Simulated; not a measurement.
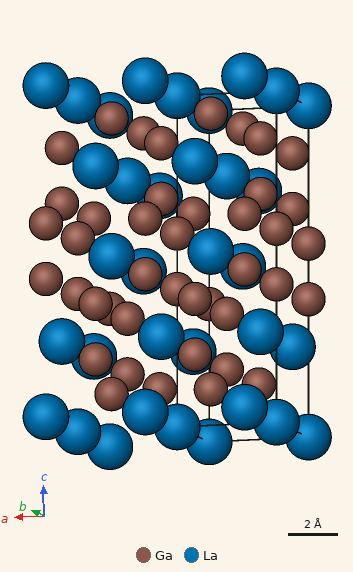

This is the input geometry for a relaxation of solid LaGa$_{2}$ (a generated structure, set up in I4_1/amd). A spheres-only model of the conventional cell (2 times the calculation's cell), repeated 2 × 2 × 1 with one cell outlined, seen from a free direction. Lengths and directions refer to the drawn axes.

The start is a swapped structure.

Computed with an electronic-structure code, DFT, PAW plane waves, r2SCAN.

Input file:
```yaml
crystal:
  lattice:
    - [0.0, 4.341225, 0.0]
    - [4.341225, 0.0, 0.0]
    - [2.170612, 2.170612, -6.971717]
  atoms:
    - { symbol: Ga, position: [0.416, 0.416, 0.168] }
    - { symbol: Ga, position: [0.166, 0.666, 0.668] }
    - { symbol: Ga, position: [0.334, 0.834, 0.332] }
    - { symbol: Ga, position: [0.584, 0.584, 0.832] }
    - { symbol: La, position: [0.0, 0.0, 0.0] }
    - { symbol: La, position: [0.75, 0.25, 0.5] }
  symmetry: { tolerance: 0.0003 }
kpoints:
  mp_grid: { grid: [7, 7, 7], shift: [0, 0, 0] }
magnetization:
  spin_polarized: false
scf:
  occupations: { method: fermi_dirac }
  lower_state_search: "off"
hamiltonian:
  pseudopotentials: { kind: paw }
  xc: r2scan
basis:
  ecutwfc: 500
  fft_grid_basis: typed
relax:
  max_steps: 60
  cell: { p_target: 0.0 }
output:
  forces: true
  stress: true
  eigenvalues: true
  bader: true
  populations: true
  elf: true
  write_potential: true
  volumetric_format: npy
  dos:
    e_range: [-12, 8]
    de: 0.05
    projected: { site_lists: { Ga: [Ga], La: [La] } }
  write_density: true
checkpoint:
  read: saved_state
```

Run as
```bash
dft run input.yaml --threads 2 --pin off --max-ram 3584MiB --backend cpu --events-out ev --progress --plain --runs-dir out
```

> Predict the outcome.

The largest moves relative to the cell, 0.012 Å, are those of Ga1, Ga2, Ga3 and Ga4. Ga1 goes along +c. La stays in place. The drawn cell changes as follows: a = b 4.341 → 4.365 Å (+0.5 %), c 13.943 → 14.989 Å (+7.5 %); the volume changes by +8.7 %. Some distances before and after: Ga1–Ga4 2.342 → 2.494 Å, Ga1–La6 3.173 → 3.319 Å, Ga1–Ga3 2.453 → 2.517 Å, Ga1–La5 3.286 → 3.329 Å. The space group stays I4_1/amd (No. 141). Over 4 accepted moves (5 points after the start) the energy falls by 75.9 meV per atom. Largest force component: 0.24 eV/Å at the start, 0.00047 eV/Å at the end. Pressure: 8.09 GPa at the start and 0.01 GPa at the end. The SCF was repeated once at an unchanged geometry on a basis and grid sized afresh for the cell, which shifted the energy by 0.8 meV per atom at most.

The structure at the end:

```xyz
6
Lattice="0.0000 4.3651 0.0000 4.3651 0.0000 0.0000 2.1825 2.1825 -7.4944" Properties=species:S:1:pos:R:3 pbc="T T T"
Ga    2.1825    2.1825   -1.2470
Ga    4.3651    2.1825   -4.9942
Ga    4.3651    2.1825   -2.5002
Ga    4.3651    4.3651   -6.2474
La    4.3651    4.3651    0.0000
La    2.1825    4.3651   -3.7472
```

After the run, drawn alike:

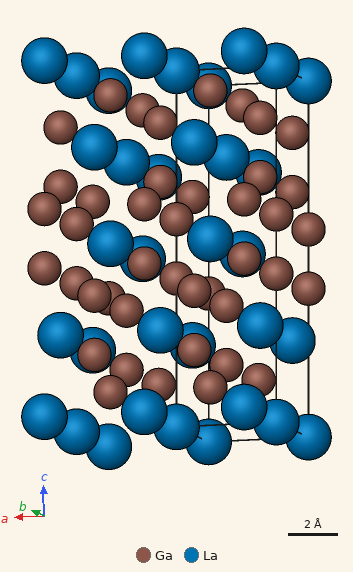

Run time: the run behind this (6 atoms in its input) took 3.5 min on 2 threads (processor not recorded). The program was a development build.
